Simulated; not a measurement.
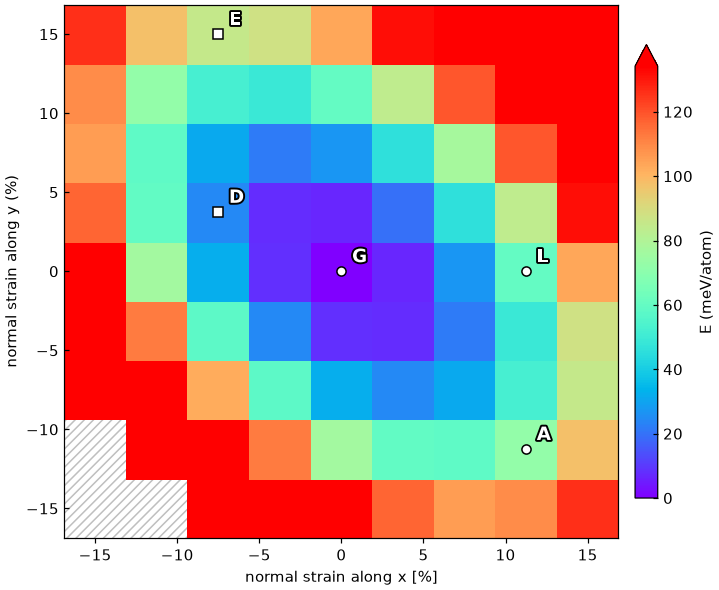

Ac (Fm-3m, No. 225; 1 atom in the cell). The energy is mapped over two homogeneous strains (x, y and z along the cube axes). Coordinates scanned: (1) normal strain along x; (2) normal strain along y. Nothing is relaxed (symmetry fixes all fractional coordinates). Grid: 9 × 9 points; 43 points were computed and 35 follow by symmetry. At 3 points there is no value. Points are written as (first, second). Energies: meV/atom, counted from the lowest grid point. These are results of an electronic-structure code, DFT PBE, scalar-relativistic, plane waves, PAW, not measurements. Settings: cutoff 600 eV, k-mesh 14×14×14, gaussian smearing 0.15 eV, no spin polarisation.

The picture shows one coloured cell a grid point, one colour for all values above the top of the scale, hatched blanks where no value was computed, lettered points.

Is G the lowest point of the computed grid?

Yes. G, at (0.00 %, 0.00 %), has the lowest energy of the grid.

Which space group has the cell at each letter?

A: Fmmm; D: Fmmm; E: Fmmm; G: Fm-3m; L: I4/mmm.

Time and hardware: the run behind this took 7.5 min (wall time) on 2 threads of Arm Neoverse V2. The command was `dft run input.yaml --threads 2 --pin off --max-ram 5120MiB --backend cpu --events-out ev --progress --plain --runs-dir out`. The host was shared, so the time is rough. The program was a development build.
